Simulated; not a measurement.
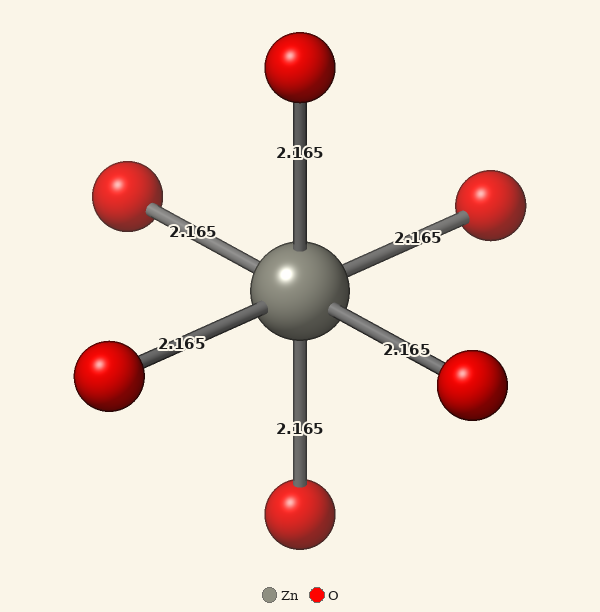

The surroundings of site Zn1 (at 0.000, 0.000, 0.000) in ZnO in space group Fm-3m, with bond lengths in Å.

Source of the atomic positions: the geometry relaxed with the program, DFT, PBE, plane waves, PAW; the starting structure was generated, so it need not be a known form of this composition.

```xyz
8
Lattice="4.3301 0.0000 0.0000 0.0000 4.3301 0.0000 0.0000 0.0000 4.3301" Properties=species:S:1:pos:R:3 pbc="T T T"
Zn    0.0000    0.0000    0.0000
O     2.1651    0.0000    0.0000
Zn    0.0000    2.1651    2.1651
O     2.1651    2.1651    2.1651
Zn    2.1651    0.0000    2.1651
O     0.0000    0.0000    2.1651
Zn    2.1651    2.1651    0.0000
O     0.0000    2.1651    0.0000
```

Bond valence s = exp((R0 − d)/b), R0 fitted to published crystal structures with b = 0.37 Å; R0 in Å: Zn2+–O 1.689.

### Calculate the bond-valence sum of Zn1 from the bonds drawn.

6 × 0.276 = 1.66 v.u., against a formal valence of 2: underbonded (bonds long for this ion) by 0.34.

### And over the whole structure?

| site | x, y, z | formal valence | bond-valence sum | difference |
| --- | --- | --- | --- | --- |
| Zn1 | 0.000, 0.000, 0.000 | +2 | 1.69 | -0.31 |
| O1 | 0.500, 0.000, 0.000 | −2 | 1.69 | -0.31 |

These sums include all anions within 5 Å. The global instability index (root mean square of the differences over all atoms) is 0.31 v.u.: above 0.2, which by the usual rule of thumb marks a strained structure, or a parameter that doesn't suit the bond. Cells relaxed with PBE tend to have slightly long bonds, which would lower such sums; a cell held at other lengths needn't follow.

Timing: the PBE relaxation behind this (2 atoms in its input) took 6.5 s of wall time on 2 threads (processor not recorded). The command was `dft run input.yaml --threads 2 --pin off --max-ram 2211MiB --backend cpu --events-out ev --progress --plain --runs-dir out`. The program was a development build.
